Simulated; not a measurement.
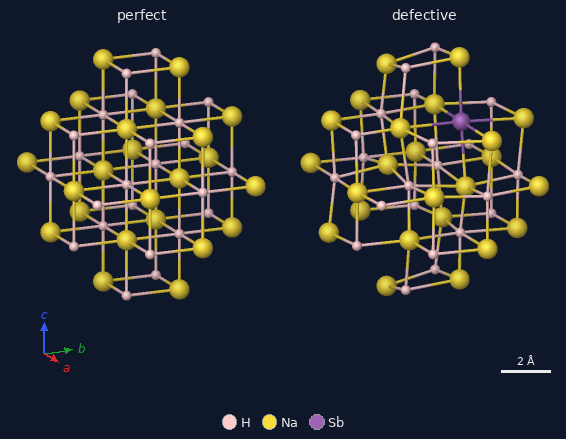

Left: perfect NaH. Right: the same region with a pair of point defects, after relaxing the atoms in a supercell of 64 sites. Style: ball-and-stick. Shown: the atoms within 5.5 Å of one point, slightly off an axis.

Method: DFT, PBEsol, PAW, plane waves. Settings: plane-wave cutoff 420 eV; k-point mesh 1 × 1 × 1; mesh shifted by (0.25, 0.25, 0.25); collinear spin. Fermi-Dirac smearing of 0.01 eV. A uniform background neutralises the charged cell. The axes drawn are those of the host's conventional cell.

> What kind of defect was made?

A hydrogen atom is replaced by antimony and a hydrogen atom is taken out (a vacancy), the two sites 5.9 Å apart.

The charge state of the cell is +1.

> How does the lattice respond?

In the host the H atom has 6 Na at 2.40 Å; the Sb atom ends with 6 Na at 2.77 to 2.79 Å. Around the empty H site the host had 6 Na at 2.40 Å; after relaxation the nearest atoms are 6 Na at 2.58 to 2.65 Å. Of the host's atoms, a sodium atom moves furthest from its site, by 0.43 Å. The Sb atom itself moves about 0.06 Å from where it was put, the exact value depending on how a shift of the host is counted. The cell's net moment is 2.00 μB.

Limits of the set-up: the cell is charged, on a uniform background, and energies carry no finite-size correction.

Run time: the PBEsol relaxation behind this (63 atoms in its input) took 5.5 s of wall time on one NVIDIA GB200 GPU, with 8 threads of Arm Neoverse V2. The command was `dft run in.yaml --threads 8 --pin off --max-ram 118750MiB --runs-dir r --events-out ev --progress --plain --backend cuda --devices 0, --max-vram 170GiB`. The machine was shared, and the program was a development build.
